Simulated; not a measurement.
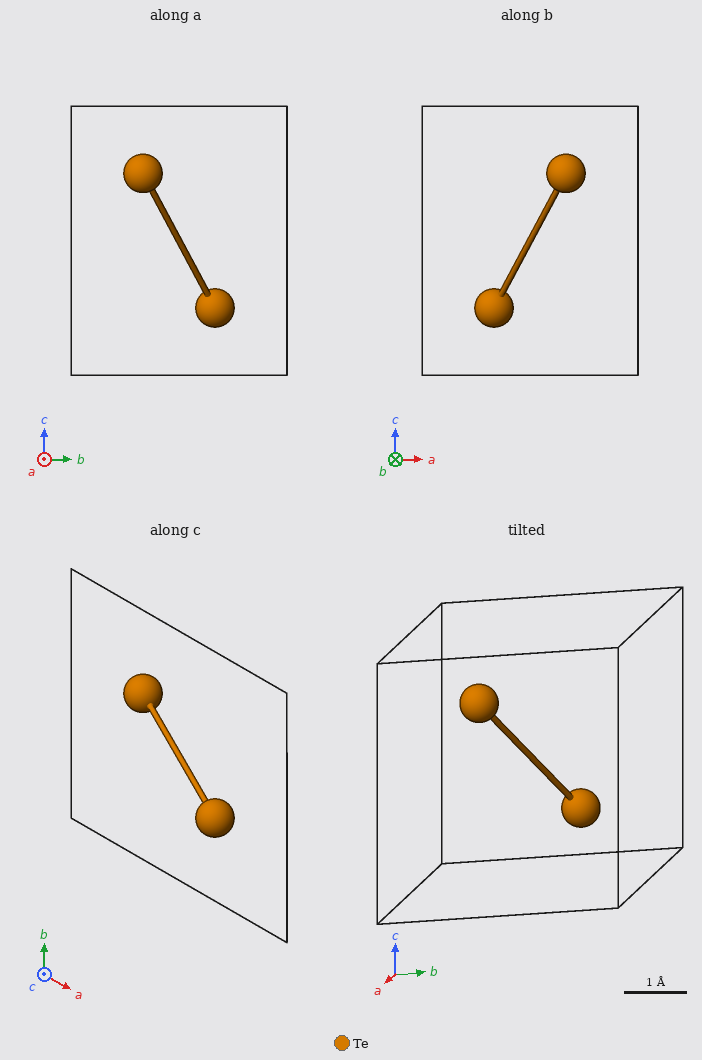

Crystal structure, ball-and-stick style, seen along the a axis, along the b axis, along the c axis and slightly off an axis. The frame is the conventional unit cell; atoms at its boundary are shown with their periodic copies.

Lattice parameters: a = 4.069 Å, b = 4.069 Å, c = 4.393 Å, α = 90.00°, β = 90.00°, γ = 120.00°.

### Convert the drawing into a table of Wyckoff sites.

Space group P6_3/mmc (No. 194).
```csv
atom,site,x,y,z
Te,2c,0.3333,0.6667,0.2500
```

The structure was taken from a structure type filled with this element by a generator (whether the element takes this form wasn't checked). Earlier steps of the study may have refined or changed the cell and positions. A calculation with the program used it as input.

The run behind this (2 atoms in its input) took 41 s (wall time) on one thread of Arm Neoverse V2, with a peak memory of 0.53 GiB. The host was shared, and the program was a development build.
